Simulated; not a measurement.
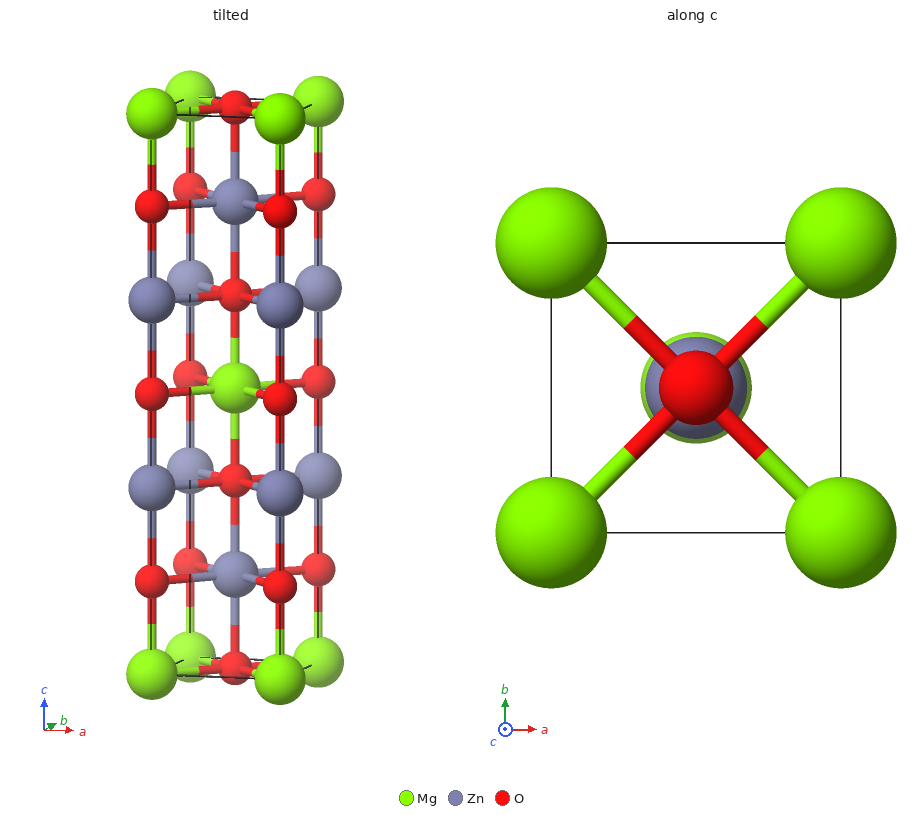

Drawn in the ball-and-stick manner and seen slightly off an axis and along the c axis. Lines trace the edges of the conventional unit cell.

MgZn2O3, space group I4/mmm (No. 139), a = 3.048 Å, b = 3.048 Å, c = 12.900 Å, α = 90.00°, β = 90.00°, γ = 90.00°. Its origin is a structure type filled with these elements by a generator (whether the compound takes this form wasn't checked). Earlier steps of the study, as a rule a relaxation of our own, may have changed the cell and positions, so they can lie some per cent off the listed ones. It was run through an electronic-structure code as a DFT input.

This one geometry was computed with an electronic-structure code (DFT, plane waves, PAW) at three levels of theory: r2SCAN, PBE and HSE06.

Q: Which level gives the highest pressure at this volume, and what does that say about its equilibrium volume?

A: Highest: PBE (0.0 GPa), which points to the largest equilibrium volume. Lowest, with the smallest volume: r2SCAN (-6.9 GPa) and HSE06 (-6.4 GPa). Levels within 0.5 GPa of each other can't be told apart.

Q: How does the band gap change with the level of theory?

A: PBE: a gap of 1.42 eV, indirect; r2SCAN: a gap of 2.06 eV, indirect; HSE06: a gap of 3.17 eV on the k-mesh.

Q: Collect the results in a table.

A:
| level | cutoff (eV) | k-mesh of the run's cell | gap (eV) | pressure (GPa) |
| --- | --- | --- | --- | --- |
| r2SCAN | 500 | 12×12×12 | 2.06 | -6.9 |
| PBE | 420 | 12×12×12 | 1.42 | 0.0 |
| HSE06 | 420 | 10×10×10 | 3.17 | -6.4 |

Gaps are taken on the k-mesh or band path of each run.

Wall time of the runs with 6 atoms in the input: PBE single point, 28 s on 4 threads of Intel Xeon 6975P-C (Granite Rapids); r2SCAN single point, 28 s on 4 threads of Intel Xeon 6975P-C (Granite Rapids); HSE06 single point, 4.7 min on 4 threads of Arm Neoverse V2. The times give a sense of scale, and aren't a controlled comparison. The hosts were shared with other jobs. The program was a development build.
